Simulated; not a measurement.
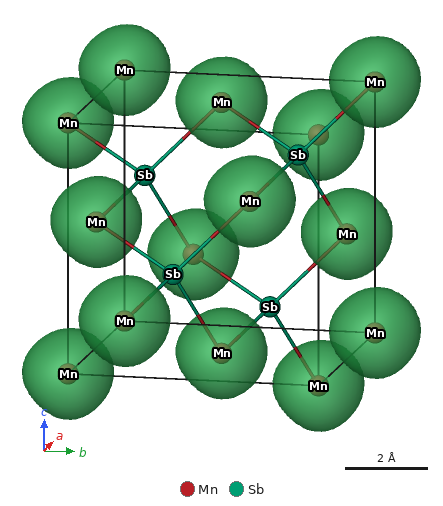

Figure 1: MnSb. Isosurfaces of the spin density at +0.1 (green) and −0.1 e/Å³ (red), seen at an oblique angle. Sticks mark near contacts.

Space group F-43m; started from the zincblende prototype, which need not be the ambient phase; changed on purpose from its base cell (volume × 1.040); spin-polarised.

Level of theory: DFT r2SCAN, scalar-relativistic, plane waves, PAW.

The density is the valence pseudo-density of a PAW calculation; it isn't the true density close to the nuclei.

Q: Which atoms carry the moments, and with what signs?

A: The largest spin moments sit on Mn: +4.2 μB (×4) in one cell of 8 atoms, with smaller moments on other sites: Sb (up to −0.26 μB): parallel main moments, as the calculation's own cell holds one site of this kind. The cell of the calculation (2 atoms) carries 4.0 μB of net spin moment. Only one sign reaches the isovalue.

Time and hardware: the r2SCAN single point behind this (2 atoms in its input) needed 23 s on 2 threads of Arm Neoverse V2, with a peak memory of 0.66 GiB. The host was shared, and the program was a development build.
